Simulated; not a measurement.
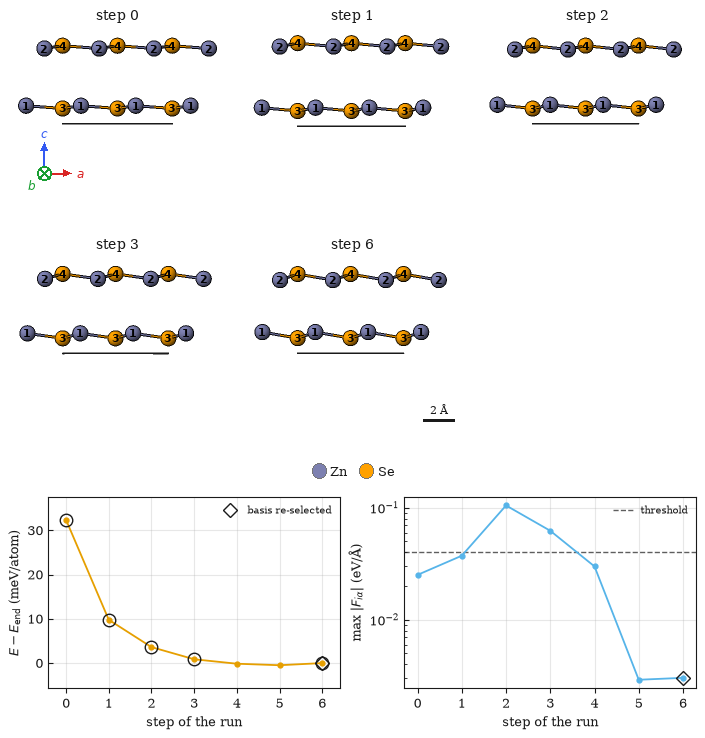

Frames of a relaxation of a free-standing layer of ZnSe (a generated structure, set up in P-3m1) (coarse preliminary run), marked on the history of the run. Style: ball-and-stick. Shown: the 2 × 1 repeat of the cell, outlined in the plane, without the vacuum, along the b axis.

Method: DFT PBE+D3(BJ), scalar-relativistic, plane waves, PAW. Set-up: plane-wave cutoff 420 eV; k-point mesh 6 × 6 × 1; occupations gaussian; smearing width 0.1 eV; no spin polarisation; cell and atoms relaxed; force threshold 0.04 eV/Å; at most 70 steps.

### Describe the path.

The largest moves relative to the cell and the layer's centre, 0.17 Å, are those of Zn1 and Zn2. Zn2 goes along the normal (−c). By element the largest moves are Zn 0.17 Å, Se 0.04 Å. In the plane the drawn cell goes a 8.366 → 8.076 Å (−3.5 %), b 4.183 → 4.038 Å (−3.5 %). Among the contacts that change: Zn1–Se3 2.422 → 2.365 Å. Among the angles between lasting bonds that change: Se3–Zn1–Se3 119.4° → 117.2°, Zn1–Se3–Zn1 119.4° → 117.2°. Over 5 accepted moves (6 points after the start) the energy falls by 32.3 meV per atom. The largest force component goes from 0.025 to 0.003 eV/Å. The SCF was repeated once at an unchanged geometry on a basis and grid sized afresh for the cell, which shifted the energy by 0.5 meV per atom at most. The program noted that it reset the height of the cell. Cost: 2.6 min on 1 thread of Intel(R) Xeon(R) Processor @ 2.50GHz (Skylake/Cascade Lake), on a shared host, peak memory 0.66 GiB. Energy changes below include the shifts from bases selected anew. From step 0 to 1: Se atoms move most (0.17 Å), energy −22.6 meV per atom. From step 1 to 2: Zn atoms move most (0.19 Å), energy −6.2 meV per atom. From step 2 to 3: Se atoms move most (0.05 Å), energy −2.8 meV per atom. From step 3 to 6: Zn atoms move most (0.08 Å), energy −0.9 meV per atom.

```json
{"step": "0", "E − E(0), meV/atom": "0.00", "largest force component, eV/Å": "0.0251", "note": ""}
{"step": "1", "E − E(0), meV/atom": "-22.56", "largest force component, eV/Å": "0.0373", "note": ""}
{"step": "2", "E − E(0), meV/atom": "-28.74", "largest force component, eV/Å": "0.1046", "note": ""}
{"step": "3", "E − E(0), meV/atom": "-31.49", "largest force component, eV/Å": "0.0622", "note": ""}
{"step": "4", "E − E(0), meV/atom": "-32.49", "largest force component, eV/Å": "0.0299", "note": ""}
{"step": "5", "E − E(0), meV/atom": "-32.83", "largest force component, eV/Å": "0.0029", "note": ""}
{"step": "6", "E − E(0), meV/atom": "-32.35", "largest force component, eV/Å": "0.0030", "note": "same geometry, new basis"}
```
